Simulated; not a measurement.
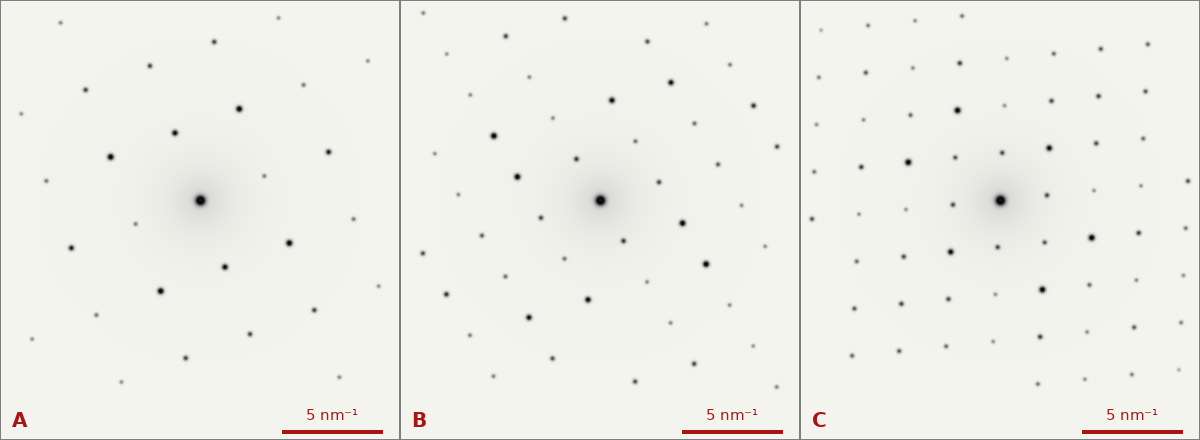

Computed electron diffraction patterns, 200 kV, single scattering only, B = 0.5 Å².

All three come from Al₃Cu₂, space group R32 (No. 155), a = 5.588 Å, c = 8.742 Å (hexagonal axes). Structure: the geometry relaxed with the program, DFT r2SCAN, scalar-relativistic, plane waves, PAW; the starting structure was generated, so it need not be a known form of this composition.

Question: Assign the zone axes [100], [210], [211] to A, B and C.

Answer: A is [210]: rectangular net of 0 0 3 at d = 2.91 Å and 1 -2 0 at d = 2.79 Å, at 90.0°. B is [100]: oblique net of 0 1 -1 at d = 4.23 Å and 0 1 2 at d = 3.24 Å, at 76.9°. C is [211]: centred rectangular net of 0 1 -1 at d = 4.23 Å and -1 1 1 at d = 4.23 Å, at 81.5°.

Timing: the r2SCAN cell relaxation behind this (5 atoms in its input) took 4.9 min of wall time on one thread of Arm Neoverse V2, with a peak memory of 0.75 GiB. The host was shared, and the program was a development build.
